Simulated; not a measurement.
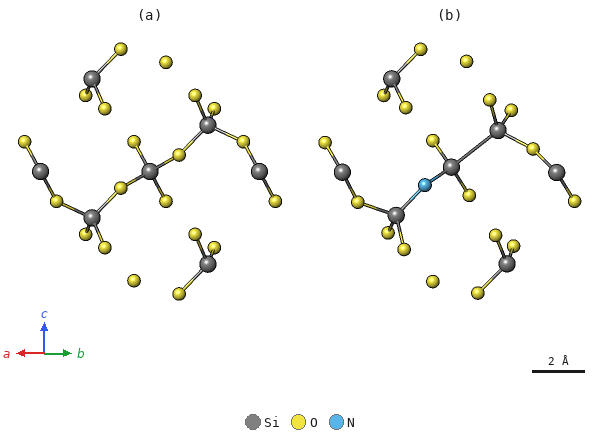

Left: perfect SiO2. Right: the same region with a pair of point defects, after relaxing the atoms in a supercell of 72 sites. Style: ball-and-stick. Shown: the atoms within 5.4 Å of one point, in a slice 4.2 Å thick across the line of sight, along [110].

Method: DFT, PBEsol, PAW, plane waves. Settings: plane-wave cutoff 420 eV; k-point mesh 1 × 1 × 1; mesh shifted by (0.25, 0.25, 0.25); collinear spin. Fermi-Dirac smearing of 0.01 eV. A uniform background neutralises the charged cell. The axes drawn are those of the host's conventional cell.

**Which defect is it?**

An oxygen atom is replaced by nitrogen and an oxygen atom is taken out (a vacancy), the two sites 2.6 Å apart.

The charge state of the cell is −1.

**What does the relaxation do around it?**

In the host the O atom has 2 Si at 1.62 Å; the N atom ends with 2 Si at 1.63 to 1.64 Å. Around the empty O site the host had 2 Si at 1.62 Å; after relaxation the nearest atoms are 2 Si at 1.21 to 1.43 Å. Of the host's atoms, an oxygen atom moves furthest from its site, by 0.49 Å. The N atom itself moves about 0.32 Å from where it was put, the exact value depending on how a shift of the host is counted. The cell ends without a net magnetic moment.

Limits of the set-up: the cell is charged, on a uniform background, and energies carry no finite-size correction.

The PBEsol relaxation behind this (71 atoms in its input) took 9.5 s (wall time) on one NVIDIA GB200 GPU, with 8 threads of Arm Neoverse V2. Launch command: `dft run in.yaml --threads 8 --pin off --max-ram 118750MiB --runs-dir r --events-out ev --progress --plain --backend cuda --devices 0, --max-vram 170GiB`. The machine was shared with other jobs. The program was a development build.
